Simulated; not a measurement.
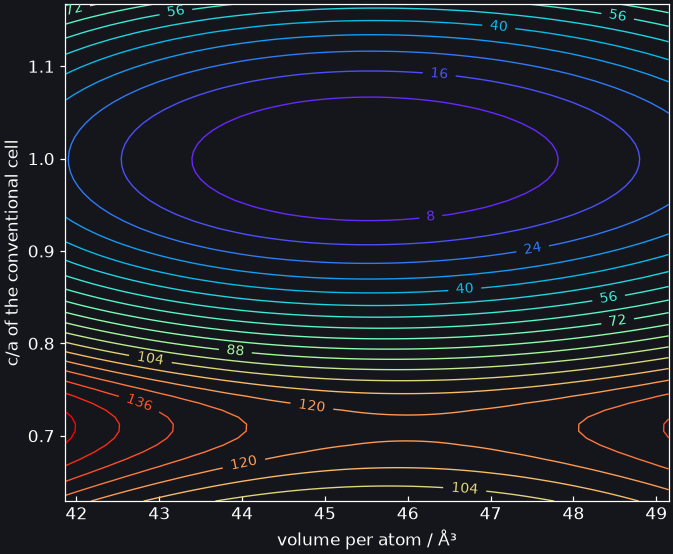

Energy landscape of Ac (Fm-3m, No. 225; 1 atom in the cell). The energy is mapped over volume and the cell's shape. Coordinates scanned: (1) volume per atom; (2) c/a of the conventional cell. Nothing is relaxed (symmetry fixes all fractional coordinates). The grid has 7 × 9 points. Points are written as (first, second). All energies are given in meV/atom relative to the lowest grid point. Level of theory: DFT PBE, scalar-relativistic, plane waves, PAW. Settings: cutoff 600 eV, k-mesh 16×16×16, gaussian smearing 0.15 eV, no spin polarisation.

In the figure: contour lines labelled in meV/atom (none above 152). Between grid points the surface is interpolated. 

> Describe this landscape.

The lowest grid point is at (45.51 Å³, 1.000) [fcc]. It is the only kind of minimum in the scanned range. The highest grid point, (41.87 Å³, 0.734), lies 150 meV/atom above the lowest. Round the minimum the two coordinates are nearly uncoupled.

Each point was launched as `dft run input.yaml --threads 2 --pin off --max-ram 5120MiB --backend cpu --events-out ev --progress --plain --runs-dir out`. Time for the 63 points that were run: 9.5 min on 2 threads of Arm Neoverse V2, on a shared host.
